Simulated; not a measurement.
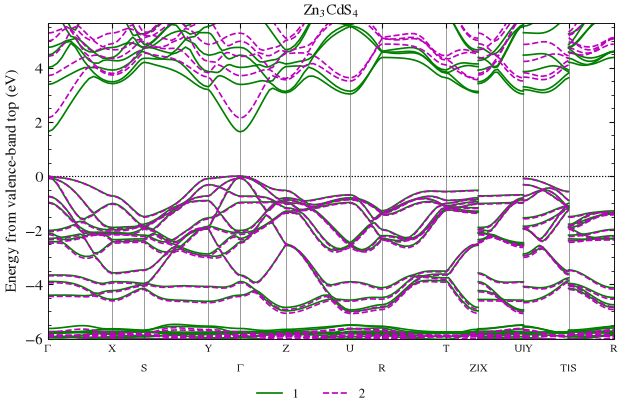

Band structures of Zn$_{3}$CdS$_{4}$, space group Pmm2 (No. 25), 8 atoms in the cell, by two methods on the same cell. Each is counted from its own valence-band top.

> Which curve is which? The methods: PBE, r2SCAN.

1 is PBE; 2 is r2SCAN. PBE gives a gap of 1.64 eV along the path and r2SCAN gives a gap of 2.15 eV along the path.

Settings. PBE: DFT PBE, scalar-relativistic, plane waves, PAW, no spin polarisation, 8×4×6 k mesh, 420 eV cutoff, Gaussian smearing of 0.02 eV. r2SCAN: DFT r2SCAN, scalar-relativistic, plane waves, PAW, no spin polarisation, 8×4×6 k mesh, 500 eV cutoff.

The structure is an invented one, so it need not be a known or stable phase.

Wall-clock times with 8 atoms in the input: PBE single point, 52 s; r2SCAN single point, 69 s. They ran on 4 threads of Intel Xeon 6975P-C (Granite Rapids). This isn't a like-for-like benchmark. The hosts were shared, and the program was a development build.
